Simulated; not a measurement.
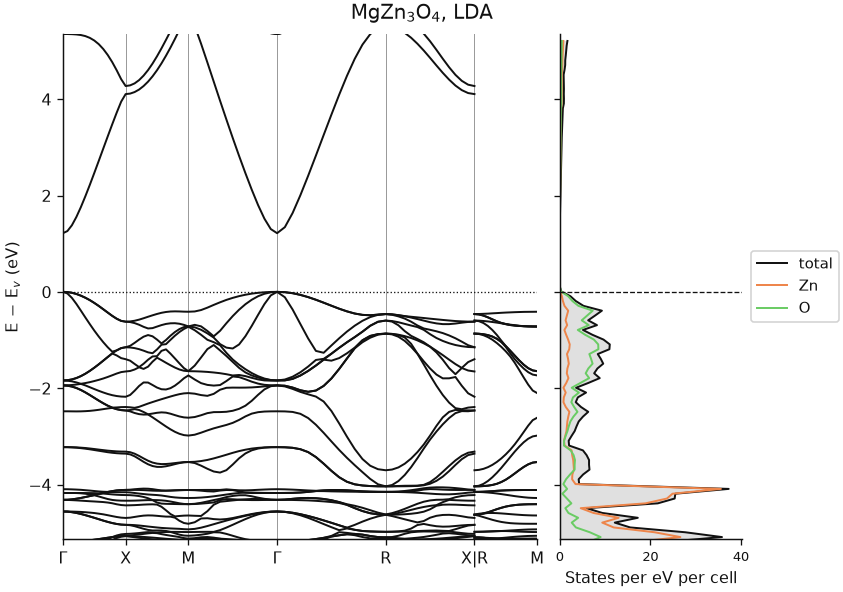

Band structure and density of states. Energies are counted from the top of the valence band. The partial curves are projected on Löwdin-orthogonalised atomic shells.

Calculation on MgZn3O4, space group P-43m, 8 atoms in the cell.

Method: DFT LDA, scalar-relativistic, plane waves, PAW, no spin polarisation, 6×6×6 k mesh, 420 eV cutoff, Gaussian smearing of 0.02 eV.

Q: Is there a gap? Give its size, its kind and where the band edges lie.

A: A semiconductor. The gap along this path is 1.22 eV and direct: both edges lie at Γ.

Q: Where is the tallest peak in the window, and which states make it?

A: The tallest peak in the window is at −4.1 eV; by projected weight it is Zn almost alone.

Q: What are the direct gaps at Γ and X?

A: The direct gaps are 1.22 eV at Γ and 4.72 eV at X.

The structure is an invented one, so it need not be a known or stable phase. The cell is at −10 GPa in this functional.

The LDA single point behind this (8 atoms in its input) needed 3.9 min of wall time on one thread of Intel Xeon at 2.5 GHz (Skylake/Cascade Lake), with a peak memory of 0.52 GiB. The host was shared, and the program was a development build.
